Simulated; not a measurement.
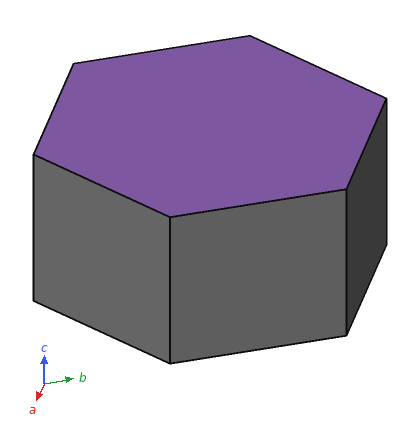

Crystal habit computed by the BFDH rule (growth rate of a face proportional to 1/d, systematic absences taken into account). This is a geometric estimate, not an energy calculation. Faces of one form share a colour. Cell of InGaN₂: space group P3m1 (No. 156), a = 3.359 Å, b = 3.359 Å, c = 5.505 Å, α = 90.00°, β = 90.00°, γ = 120.00°. The structure is the input geometry of an electronic-structure calculation and need not be at equilibrium. It was generated, so it need not be a known form of this composition. Forms under 0.4 % of the area are left out. Forms are taken in the Laue class: a face and its opposite count as one form.

Q: Which form is which colour?

A: grey: {100} (d = 2.91 Å, 51 % of the area); purple: {001} (d = 5.50 Å, 49 % of the area).

Timing: the HSE06 single point behind this (4 atoms in its input) needed 14 s of wall time on 4 threads of Arm Neoverse V2, with a peak memory of 1.1 GiB. The host was shared, so the time is rough. The program was a development build.
